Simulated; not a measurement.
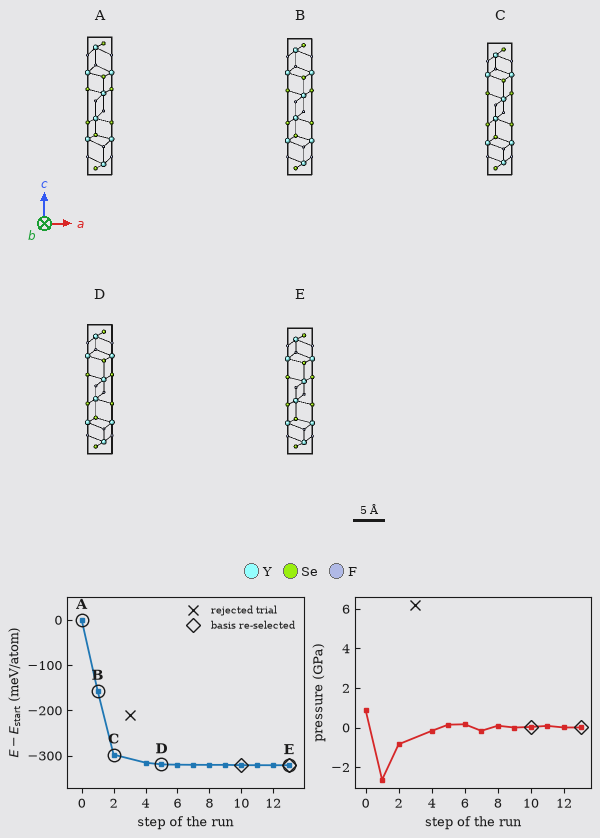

Frames of a relaxation of solid YSeF (built on the YOF-166 type type), marked on the history of the run. A ball-and-stick model of the conventional cell (3 times the calculation's cell), seen along the b axis. Lengths and directions refer to the drawn axes.

Level of theory: DFT, PBEsol, plane waves, PAW. Set-up: plane-wave cutoff 420 eV; k-point mesh 6 × 6 × 6; occupations fermi dirac; smearing width 0.03 eV; no spin polarisation; cell and atoms relaxed; force threshold 0.01 eV/Å; at most 120 steps.

**What happens along the run?**

Over 10 accepted moves (13 points after the start) the energy falls by 321 meV per atom. The largest force component goes from 3 to 0.00087 eV/Å. Pressure: 0.91 GPa at the start and 0.01 GPa at the end. The line search rejected the trial step at point 3 of the run, counted from 0. The SCF was repeated twice at an unchanged geometry on a basis and grid sized afresh for the cell, which shifted the energy by 0.7 meV per atom at most. The largest moves relative to the cell, 0.30 Å, are those of Y atoms. Largest moves by element: Y 0.30 Å, Se 0.24 Å, F 0.20 Å. The volume changes by −2.7 %, with a = b 4.505 → 4.654 Å (+3.3 %), c 22.420 → 20.449 Å (−8.8 %). Some distances before and after: F–Y 2.868 → 2.116 Å, Se–Y 2.699 → 3.000 Å, Se–Y 2.683 → 2.768 Å, F–Y 2.884 → 2.880 Å. Bond angles that change, for instance: Y–F–Y 102.7° → 107.8°, Y–F–Y 115.6° → 111.1°. The space group stays R-3m (No. 166). From step 0 to 1: Y atoms move most (0.19 Å), volume −0.3 %, energy −157 meV per atom. From step 1 to 2: Y atoms move most (0.19 Å), volume −3.7 %, energy −141 meV per atom. From step 2 to 5: Se atoms move most (0.14 Å), volume +1.4 %, energy −21.6 meV per atom. From step 5 to 13: Se atoms move most (0.05 Å), energy −1.8 meV per atom.

```tsv
step	E − E(0), meV/atom	largest force component, eV/Å	pressure, GPa	volume, Å³/atom	note
0	0.00	2.9776	0.91	21.892	
1	-156.59	1.5469	-2.64	21.834	
2	-297.56	0.5626	-0.84	21.017	
3	-210.96	3.9168	6.18	21.023	rejected
4	-315.35	0.2354	-0.17	21.186	
5	-319.18	0.0890	0.15	21.310	
6	-319.81	0.0376	0.17	21.299	
7	-320.09	0.0094	-0.16	21.364	
8	-320.22	0.0101	0.10	21.275	
9	-320.19	0.0019	0.00	21.311	
10	-320.88	0.0016	0.03	21.311	same geometry, new basis
11	-320.90	0.0455	0.09	21.288	
12	-320.99	0.0008	0.01	21.309	
13	-321.01	0.0009	0.01	21.309	same geometry, new basis
```

Cost: the PBEsol relaxation behind this (6 atoms in its input) needed 92 s on 2 threads of Arm Neoverse V1, with a peak memory of 0.51 GiB. The command was `dft run input.yaml --threads 2 --pin off --max-ram 2211MiB --backend cpu --events-out ev --progress --plain --runs-dir out`. The host was shared, and the program was a development build.
